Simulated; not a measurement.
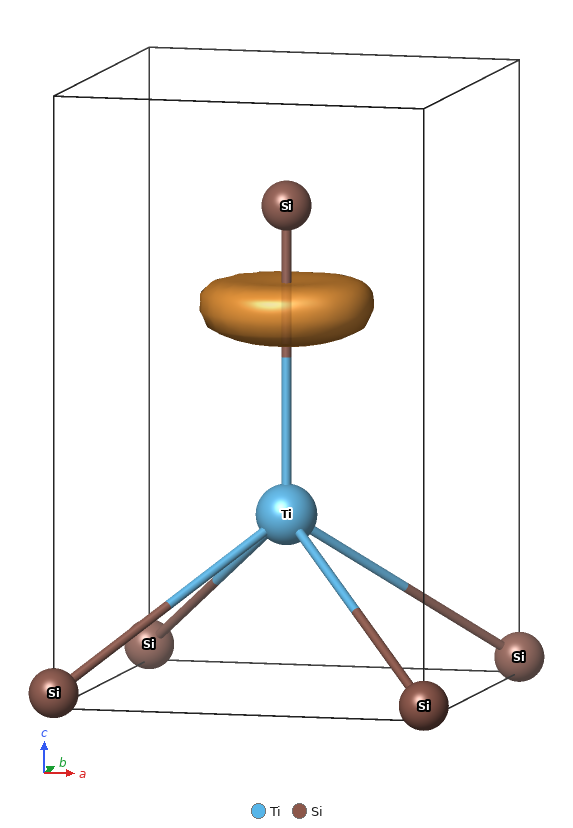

Figure. TiSi2. Isosurface of the electron localisation function at 0.85 (orange), seen slightly off an axis. Only the valence region is drawn (cores and ρ < 0.01 e/Å³ removed). Sticks mark near contacts.

Space group P4mm; a structure generated by program, which may or may not match a known phase; computed without spin polarisation.

Method: DFT PBE, scalar-relativistic, plane waves, PAW.

**What do the ELF domains correspond to?**

At this value the surface marks out one lobe of the valence shell of Si pointing towards Ti (polar bonds), counted in one cell of 3 atoms. Regions shared between cells count once.

Values along some short contacts:
Ti–Si (2.56 Å): the ELF peaks at about 0.70 in the valence shell of Si, 0.9 Å from its nucleus, and is about 0.40 at the midpoint. Si–Si (2.57 Å): the ELF peaks at about 0.75 between the atoms.

A run of the PBE single point behind this (3 atoms in its input) needed 63 s (wall time) on one thread of Arm Neoverse V2, with a peak memory of 0.47 GiB. The host was shared with other jobs. The program was a development build.
